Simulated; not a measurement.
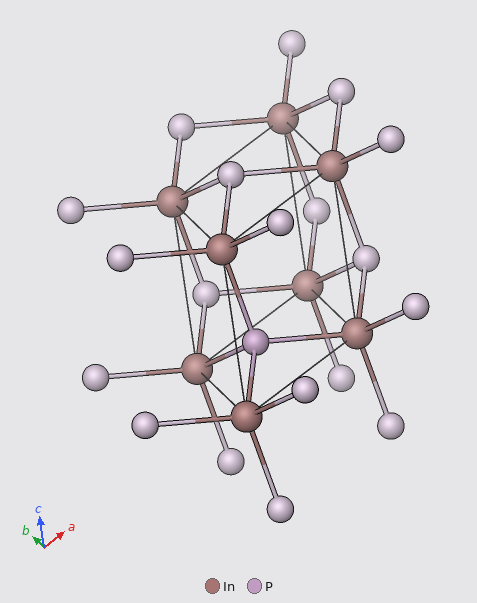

The crystal in a ball-and-stick representation, seen slightly off an axis. The edges of the simulation cell are marked. Outside the box, the atoms bonded to those within are drawn, in fainter colours.

The numbers come from DFT, PAW plane waves, r2SCAN, using a cutoff energy of 500 eV, Brillouin-zone sampling on an 8×8×8 mesh, Fermi-Dirac smearing of 0.1 eV, no spin polarisation.

What are the atomic charges by Bader's partition?

In +0.97 e; P -0.97 e.

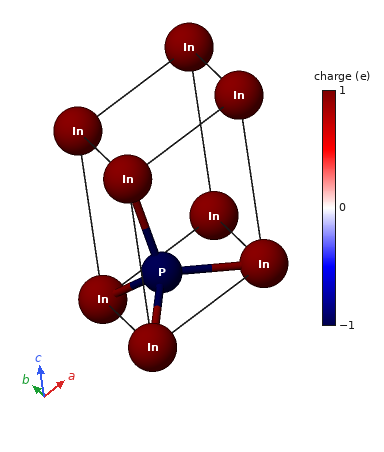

The atoms coloured by those charges.

Provenance: a generated cell, made by putting these elements into a known structure type (the compound may or may not exist in this form). Atoms and cell were optimised with DFT, PAW plane waves, r2SCAN.

Timing: the run behind this (2 atoms in its input) took 20 s of wall time on 2 threads of Arm Neoverse V2, with a peak memory of 0.49 GiB. The host was shared, and the program was a development build.
